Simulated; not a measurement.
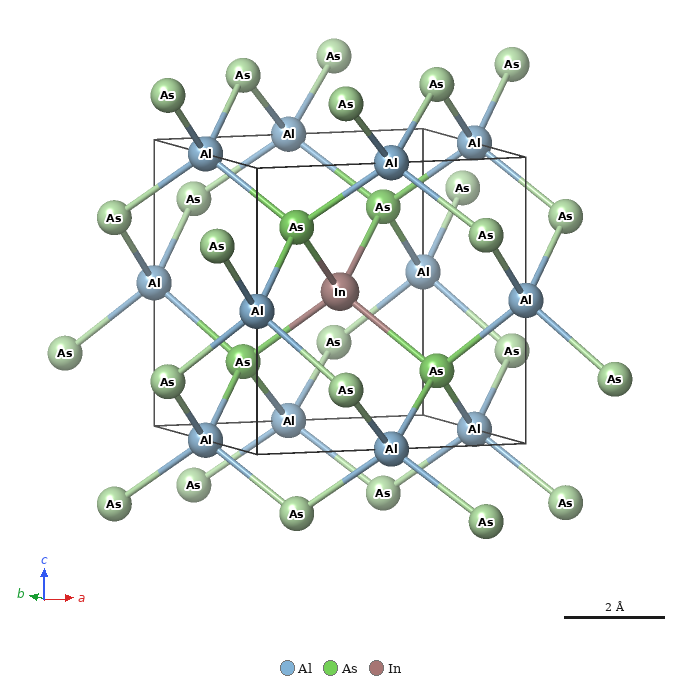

Figure 1. The structure (ball-and-stick view of the cell of the calculation, seen slightly off an axis; neighbours outside the cell are drawn fainter). An atom can appear more than once, as a periodic image.

# Run report: Al3InAs4, band-structure calculation (part 1 of 2)

- system: Al3InAs4 (P-43m, 8 atoms in the cell)
- method: DFT, r2SCAN, plane waves, PAW, no spin polarisation

The structure was built on a prototype by a generator; it need not be a known phase. The geometry comes from this level: r2SCAN.

The input
```yaml
crystal:
  lattice:
    - [5.7799781593, 0.0, 0.0]
    - [0.0, 5.7799781593, 0.0]
    - [0.0, 0.0, 5.7799781593]
  atoms:
    - { symbol: Al, position: [0.5, 0.0, 0.0] }
    - { symbol: As, position: [0.7605145747, 0.2394854253, 0.2394854253] }
    - { symbol: Al, position: [0.0, 0.5, 0.0] }
    - { symbol: As, position: [0.2394854253, 0.7605145747, 0.2394854253] }
    - { symbol: Al, position: [0.0, 0.0, 0.5] }
    - { symbol: As, position: [0.2394854253, 0.2394854253, 0.7605145747] }
    - { symbol: In, position: [0.5, 0.5, 0.5] }
    - { symbol: As, position: [0.7605145747, 0.7605145747, 0.7605145747] }
kpoints:
  mp_grid: { grid: [4, 4, 4] }
  band_path:
    path: [[0.0, 0.0, 0.0], [0.0, 0.5, 0.0], [0.5, 0.5, 0.0], [0.5, 0.5, 0.5]]
    npoints: 1
hamiltonian:
  xc: r2scan
scf:
  occupations: { method: fixed }
  n_extra_bands: 6
output:
  forces: true
  stress: true
  eigenvalues: true
  write_density: true
  write_potential: true
  elf: true
  volumetric_format: npy
```

Launch command:
```bash
dft run input.yaml --threads 4 --pin off --max-ram 6451MiB --backend cpu --events-out ev --progress --plain --runs-dir out
```

Output
```
scf.n_extra_bands = 6 over 41 filled bands (N_el = 82.0): the run solves 47 bands
Engine: dft, x86_64-unknown-linux-gnu
Pseudopotentials: kind: paw
Pseudopotential: Al, paw, valence charge 3, recommended cutoff 500 eV (meta_gga), Al.paw
Pseudopotential: As, paw, valence charge 15, recommended cutoff 500 eV (meta_gga), As.paw
Pseudopotential: In, paw, valence charge 13, recommended cutoff 500 eV (meta_gga), In.paw
Functional definition: r2SCAN
  parameter k0 = 0.174
  parameter k1 = 0.065
  parameter a1 = 4.9479
  exchange = r2scan_x(k0 = k0, k1 = k1, a1 = a1)
  correlation = r2scan_c
Crystal: 8 atoms, lattice volume = 193.098 Å³
Basis set: ecut = 500 eV, 4945 PW (Γ), exchange–correlation on 180×180×180 points (64 copies of the dense FFT grid, shifted against one another)
Bands: 47, of which v1, the nominal top of the filled ones, is band 41 counted from 1 (40 counted from 0)
Symmetry: 24 space group operations
Space group: P-43m (ITA 215), of the structure as read, at distance tolerance 5.8e-5 Å
k-points: 10 of 64 (time reversal used)
Non-local potential: Al, projectors of the file, l = 0: 2, l = 1: 2, l = 2: 1
Non-local potential: As, projectors of the file, l = 0: 2, l = 1: 2, l = 2: 3, l = 3: 1
Non-local potential: In, projectors of the file, l = 0: 2, l = 1: 2, l = 2: 2, l = 3: 2
PAW form: soft (Blöchl's): semilocal exchange-correlation on the pseudo side does not see the compensation charge
PAW frozen core: Al, regenerated for the run's functional (the file was generated under x = pbe(κ = 0.804, μ = 0.2195149727645171), c = pbe(β = 0.06672455060314922))
PAW frozen core: As, regenerated for the run's functional (the file was generated under x = pbe(κ = 0.804, μ = 0.2195149727645171), c = pbe(β = 0.06672455060314922))
PAW frozen core: In, regenerated for the run's functional (the file was generated under x = pbe(κ = 0.804, μ = 0.2195149727645171), c = pbe(β = 0.06672455060314922))
PAW one-centre angular grid: Al, 302 points (default); XC on 160 Gauss nodes
PAW one-centre angular grid: As, 590 points (default); XC on 160 Gauss nodes
PAW one-centre angular grid: In, 590 points (default); XC on 289 of its mesh's 2783 points in the sphere
Initial density: superposition of atomic densities (neutral atoms: chi_scale 0, normalization atom), corrected by the library's trained network
Initial wavefunctions: pseudopotential atomic-orbital guess
Functional: x = r2scan, c = r2scan; τ floored in thin density (d = 2e-4 eV/Å³)
SCF iter   1: F=—  HF=-26695.750254 eV  |F-HF|=—  |Δ(HF+E_count)|=         —  Δρ=4.16e-3  dr2=4.21e-2  dr2_τ=3.42e-2  ethr=1.77e-3  ⟨swp⟩=5.2  Hψ=1612  notcnv=0  defer=32
preconditioner: auto → Resta (q_TF=auto, 2.365 Å⁻¹)  ε∞=3.6  [insulator: Δε(μ)=1.831 eV  Ē_g=10.800 eV  n_scr=32 (ndim 8)  ℏωp=17.3 eV  f_vac=0.022  ε∞_Penn≈3.6]
SCF iter   2: F=—  HF=-26695.817601 eV  |F-HF|=—  |Δ(HF+E_count)|=   6.73e-2  Δρ=2.19e-3  dr2=1.24e-2  dr2_τ=1.28e-4  ethr=5.13e-5  ⟨swp⟩=3.1  Hψ=1011  notcnv=0  defer=35
SCF iter   3: F=—  HF=-26695.815699 eV  |F-HF|=—  |Δ(HF+E_count)|=   1.90e-3  Δρ=9.36e-4  dr2=2.38e-3  dr2_τ=2.65e-5  ethr=1.51e-5  ⟨swp⟩=2.7  Hψ=713  notcnv=0  defer=35
SCF iter   4: F=—  HF=-26695.815460 eV  |F-HF|=—  |Δ(HF+E_count)|=   2.39e-4  Δρ=2.31e-4  dr2=9.85e-5  dr2_τ=2.39e-6  ethr=2.90e-6  ⟨swp⟩=2.1  Hψ=637  notcnv=0  defer=35
SCF iter   5: F=—  HF=-26695.815460 eV  |F-HF|=—  |Δ(HF+E_count)|=   7.54e-7  Δρ=6.46e-5  dr2=1.14e-5  dr2_τ=1.79e-7  ethr=1.20e-7  ⟨swp⟩=2.0  Hψ=581  notcnv=0  defer=31
SCF iter   6: F=—  HF=-26695.815463 eV  |F-HF|=—  |Δ(HF+E_count)|=   2.89e-6  Δρ=1.36e-5  dr2=4.50e-7  dr2_τ=5.33e-9  ethr=1.39e-8  ⟨swp⟩=2.0  Hψ=663  notcnv=0  defer=32
SCF iter   7: F=-26695.815463 eV  HF=-26695.815463 eV  |F-HF|=1.70e-9  |Δ(HF+E_count)|=   2.57e-7  Δρ=3.01e-6  dr2=2.12e-8  dr2_τ=2.33e-10  ethr=1.22e-10  ⟨swp⟩=17.1  Hψ=3786  notcnv=0
SCF 1 converged in 7 iterations: F = -26695.815463 eV  dr2 = 2.12e-8
  greatest PAW one-centre occupation: 0.999 electrons in one spin orbital (limit 2), on the As atom at site 7 (counted from 0), in its partial waves of l = 2
```

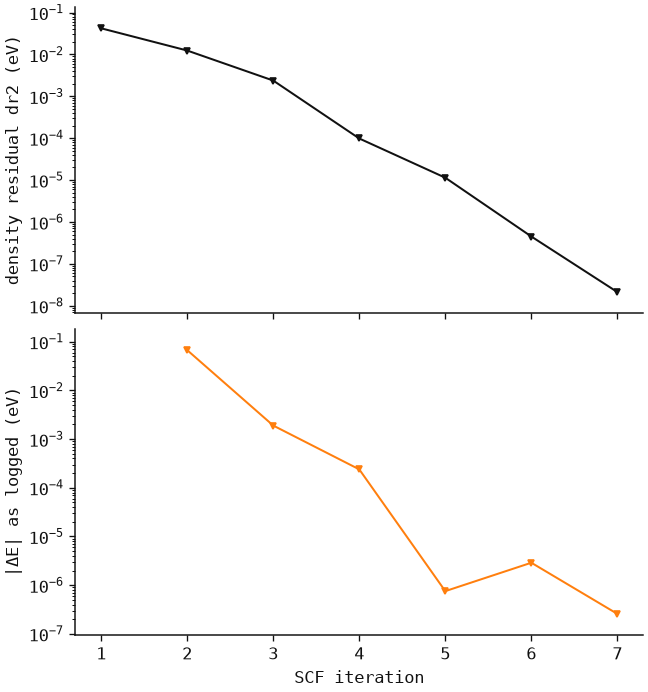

Figure 2. Convergence of the self-consistent field: density residual dr2 and size of the energy change against the SCF iteration. The residual falls at every step.

```
NSCF: frozen V_eff on 4 k-points
SCF converged after 7 iterations
Free energy (F): -26695.815463 eV
Harris-Foulkes:  -26695.815463 eV  (|F-HF|=1.70e-9)
Internal energy: -26695.815463 eV  (E = F + TS)
E sigma→0 (E₀):  -26695.815463 eV
Fermi energy:    6.446888 eV
--- Per-component energies (eV) ---
  E_band       = -1173.076450
  E_kinetic    = 726.649307
  E_local      = -9812.851904  (includes V_loc(G=0)·N_el)
  E_nonlocal   = -2282.870024
  E_hartree    = 5075.926303
  E_xc         = -608.428649
  E_vxc        = -537.597231  (∫ρ·V_xc dr)
  E_paw        = -12996.827523  (= ΣΔE_a)
  E_vpaw       = 553.338402  (= ΣTr[D̂ρ^β])
  E_aug_tail   = -0.000018  (compensation charges beyond the density's cutoff)
  E_vtau       = 28.404409  (kinetic-family band-sum trace: ∫τ·v_τ [+ j·A + Jᵃ·Aᵃ] dr)
  E_ewald      = -6792.368547
  E_core_change = -5.044409  (= ΣΔE_core)
  E_smearing   = -0.000000  (= −TS)
  E_closure    = -0.000000  (closes the sum)
  Σ components = -26695.815463   (vs F -26695.815463, Δ=0.00e0)
--- Forces (eV/Å), atoms counted from 1 ---
  atom   1  Al    -0.00000000     0.00000000    -0.00000000
  atom   2  As     0.00002563    -0.00002563    -0.00002563
  atom   3  Al    -0.00000000     0.00000000    -0.00000000
  atom   4  As    -0.00002563     0.00002563    -0.00002563
  atom   5  Al    -0.00000000     0.00000000    -0.00000000
  atom   6  As    -0.00002563    -0.00002563     0.00002563
  atom   7  In    -0.00000000     0.00000000    -0.00000000
  atom   8  As     0.00002563     0.00002563     0.00002563
  max |Σ_I F_I| component: 1.65e-16 eV/Å
--- Stress (GPa, compression-positive) ---
       -0.007818       0.000000       0.000000
       -0.000000      -0.007818      -0.000000
        0.000000      -0.000000      -0.007818
  P = ⅓ Tr σ = -0.0078 GPa (-0.078 kbar)
--- Band table (eV; the first three rows and the last of 10) ---
  k-point 0: bands = ["-28.6717", "-28.6700", "-28.6700", "-28.6700", "-28.6605", "-28.6605", "-28.6595", "-28.6595", "-28.6595", "-28.6582", "-28.6582", "-28.6582", "-28.6455", "-28.6455", "-28.6455", "-28.6455", "-28.6455", "-28.6442", "-28.6442", "-28.6442", "-8.0772", "-8.0772", "-8.0772", "-7.9307", "-7.9307", "-5.7842", "-3.7397", "-3.7397", "-3.7397", "0.8311", "0.8950", "0.8950", "4.1277", "4.1277", "4.1277", "4.2648", "4.2648", "4.2648", "6.4469", "6.4469", "6.4469", "8.3294", "8.3698", "8.3698", "8.3698", "8.5290", "9.3521"]
  k-point 1: bands = ["-28.6714", "-28.6702", "-28.6700", "-28.6700", "-28.6604", "-28.6603", "-28.6597", "-28.6594", "-28.6594", "-28.6584", "-28.6583", "-28.6583", "-28.6456", "-28.6453", "-28.6453", "-28.6453", "-28.6453", "-28.6444", "-28.6444", "-28.6444", "-8.0805", "-8.0787", "-8.0787", "-7.9305", "-7.9295", "-5.5691", "-4.1816", "-3.7208", "-3.7208", "1.0024", "1.0042", "1.5755", "3.7096", "3.7419", "3.8425", "3.8425", "4.4385", "4.4385", "5.0686", "5.9976", "5.9976", "8.5724", "9.2185", "9.3264", "9.3264", "9.7969", "10.1334"]
  k-point 2: bands = ["-28.6710", "-28.6706", "-28.6700", "-28.6700", "-28.6601", "-28.6599", "-28.6599", "-28.6593", "-28.6593", "-28.6588", "-28.6584", "-28.6584", "-28.6457", "-28.6453", "-28.6452", "-28.6452", "-28.6450", "-28.6447", "-28.6445", "-28.6445", "-8.0836", "-8.0802", "-8.0802", "-7.9302", "-7.9284", "-4.9926", "-4.9495", "-3.7016", "-3.7016", "1.1351", "1.1995", "2.9716", "3.0500", "3.3804", "3.5324", "3.5769", "3.5769", "4.9134", "4.9134", "5.3055", "5.3055", "9.2070", "9.4692", "10.2504", "10.3729", "11.1126", "11.1126"]
  k-point 9: bands = ["-28.6707", "-28.6703", "-28.6703", "-28.6703", "-28.6599", "-28.6599", "-28.6598", "-28.6598", "-28.6598", "-28.6584", "-28.6584", "-28.6584", "-28.6455", "-28.6455", "-28.6455", "-28.6449", "-28.6449", "-28.6449", "-28.6443", "-28.6443", "-8.0882", "-8.0882", "-8.0882", "-7.9265", "-7.9265", "-4.4308", "-4.2590", "-4.2590", "-4.2590", "0.6207", "0.8407", "0.8407", "0.8407", "5.3194", "5.3194", "5.4210", "5.4210", "5.4210", "5.9070", "5.9070", "5.9070", "8.3973", "8.8020", "8.8020", "8.8020", "11.2634", "11.2634"]
```

File bands.tsv
```
# k_distance	band_0	band_1	band_2	band_3	band_4	band_5	band_6	band_7	band_8	band_9	band_10	band_11	band_12	band_13	band_14	band_15	band_16	band_17	band_18	band_19	band_20	band_21	band_22	band_23	band_24	band_25	band_26	band_27	band_28	band_29	band_30	band_31	band_32	band_33	band_34	band_35	band_36	band_37	band_38	band_39	band_40	band_41	band_42	band_43	band_44	band_45	band_46
# fermi_ev = 6.446888
# lock_threshold_ev = 1e-6
# [0, 0, 0] at k_distance = 0.000000
# [0, 0.5, 0] at k_distance = 0.543530
# [0.5, 0.5, 0] at k_distance = 1.087060
# [0.5, 0.5, 0.5] at k_distance = 1.630591
# levels_relative_to = fermi_ev
# free_energy_ev = -26695.815463
# largest_residual_norms_ev = 7.141e-4 6.413e-4 4.244e-4 6.400e-4 4.235e-4 5.006e-4 3.889e-4 4.380e-4 4.936e-4 4.801e-4 4.584e-4 5.308e-4 3.961e-4 5.310e-4 4.251e-4 5.877e-4 4.750e-4 5.068e-4 4.951e-4 6.520e-4 1.850e-4 1.674e-4 2.089e-4 1.530e-4 1.366e-3 7.379e-4 6.425e-4 6.365e-4 6.808e-4 9.256e-4 8.783e-4 9.892e-4 1.190e-3 3.876e-4 1.535e-3 2.416e-4 3.091e-4 1.218e-3 4.852e-4 5.389e-4 5.937e-4 5.215e-4 1.232e-3 1.561e-3 1.651e-3 8.458e-4 1.008e-3
```

The r2SCAN single point behind this (8 atoms in its input) took 6.4 s on 4 threads of Intel Xeon Platinum 8259CL (Skylake/Cascade Lake), with a peak memory of 0.92 GiB. The host was shared, so the time is rough. The program was a development build.
